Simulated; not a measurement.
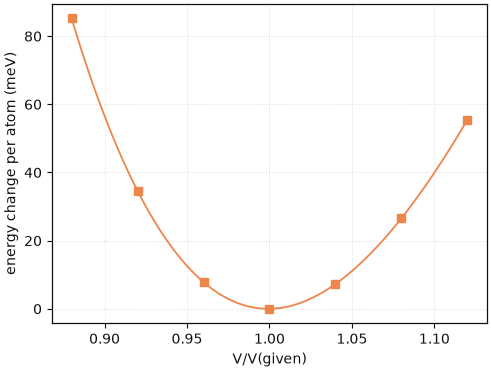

The figure shows the energy change per atom against V/V(given).

Calculation: plane-wave DFT, scalar-relativistic PAW made under PBE with cores redone for the functional, no dispersion; the given relaxed cell is scaled uniformly, energy at zero smearing counts from the unscaled cell, pressure at the given Fermi-Dirac smearing is positive in compression. Level: r2SCAN, no spin polarisation.

For which of these solids was it computed?
A. V, Fd-3m (No. 227), 17.9 Å³/atom
B. Au, P6_3/mmc (No. 194), 17.6 Å³/atom
C. Ge, Pm-3m (No. 221), 19.3 Å³/atom

C, Ge: energy change per atom from 0.00 meV to 85.25 meV, V0 19.27 Å³/atom, B0 78.3 GPa. The others give: Au, energy change per atom from 0 meV to 164 meV, V0 17.59 Å³/atom, B0 150 GPa; V, energy change per atom from 0.00 meV to 54.84 meV, V0 17.78 Å³/atom, B0 64.8 GPa.

Time and hardware: 21 timed runs behind this (r2SCAN equation of state) took 2.9 to 19 s of wall time each (median 10 s), on one thread of Intel Xeon Platinum 8259CL (Skylake/Cascade Lake). The hosts were shared, so the times are rough. The program was a development build.
